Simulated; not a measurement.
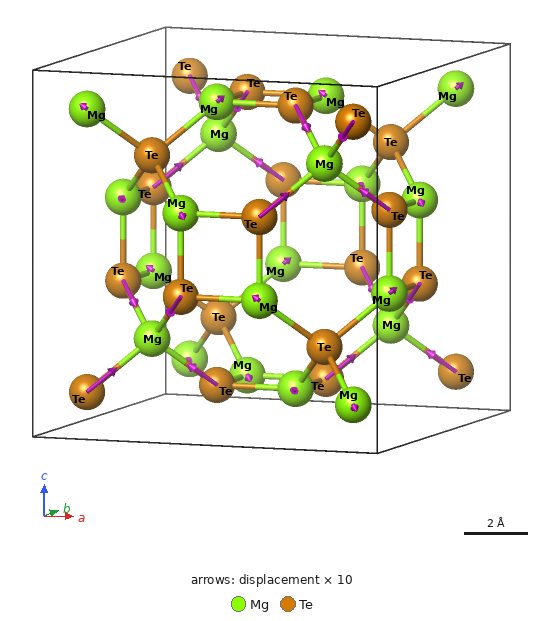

This is a relaxation of a crystal of MgTe (a generated structure, set up in F-43m) (coarse preliminary run). The starting structure is drawn; purple arrows show the displacements (the part carried along by the change of the cell is left out), 10 times their true length.

Style: ball-and-stick. Shown: the conventional cell (4 times the calculation's cell), slightly off an axis. Lengths and directions refer to the drawn axes.

All numbers below come from DFT PBE, scalar-relativistic, plane waves, PAW.

Input
```yaml
crystal:
  lattice:
    - [0.0, 5.91844318, 5.91844318]
    - [5.91844318, 0.0, 5.91844318]
    - [5.91844318, 5.91844318, 0.0]
  atoms:
    - { symbol: Mg, position: [0.75, 0.75, 0.75] }
    - { symbol: Mg, position: [0.11401671, 0.65794986, 0.11401671] }
    - { symbol: Mg, position: [0.11401671, 0.11401671, 0.11401671] }
    - { symbol: Mg, position: [0.65794986, 0.11401671, 0.11401671] }
    - { symbol: Mg, position: [0.11401671, 0.11401671, 0.65794986] }
    - { symbol: Te, position: [0.88598329, 0.88598329, 0.34205014] }
    - { symbol: Te, position: [0.88598329, 0.88598329, 0.88598329] }
    - { symbol: Te, position: [0.34205014, 0.88598329, 0.88598329] }
    - { symbol: Te, position: [0.88598329, 0.34205014, 0.88598329] }
    - { symbol: Te, position: [0.25, 0.25, 0.25] }
basis:
  ecutwfc: 420
kpoints:
  mp_grid: { grid: [4, 4, 4] }
hamiltonian:
  xc: pbe
scf:
  occupations: { method: gaussian, width: 0.1 }
  lower_state_search: "off"
output:
  forces: true
  stress: true
  eigenvalues: true
relax:
  adjacent_minimum: "off"
  f_tol: 0.04
  max_steps: 70
  cell: { stress_tol: 0.4 }
```

Command:
```bash
dft run input.yaml --threads 1 --pin off --max-ram 2560MiB --backend cpu --events-out ev --progress --plain --runs-dir out
```

Atoms of which element are displaced furthest, and by how much?

Tellurium: up to 0.13 Å, against 0.03 Å for magnesium.

What happened in the run?

The energy falls by 79.6 meV per atom in 4 accepted moves (5 points after the start). The largest force component goes from 1.1 to 0.0031 eV/Å. The pressure goes from 3.37 to −0.02 GPa. The SCF was repeated once at an unchanged geometry on a basis and grid sized afresh for the cell, which shifted the energy by 0.2 meV per atom at most. The largest moves relative to the cell, 0.13 Å, are those of Te6, Te7, Te8 and Te9. Te7 goes along [−1 1 −1]. By element the largest moves are Te 0.13 Å, Mg 0.03 Å. The volume changes by +9.0 %, with a = b = c 11.837 → 12.183 Å (+2.9 %). Among the contacts that change: Mg2–Te6 2.699 → 2.837 Å, Mg2–Te10 2.788 → 2.903 Å, Mg1–Te6 2.788 → 2.739 Å. Among the angles between lasting bonds that change: Mg2–Te8–Mg3 90.0° → 86.1°, Te6–Mg4–Te7 90.0° → 93.8°, Mg1–Te8–Mg2 125.3° → 128.0°. The space group stays F-43m (No. 216). The run took 2.4 min on 1 thread of Arm Neoverse V1, with other jobs on the host, peak memory 0.68 GiB.
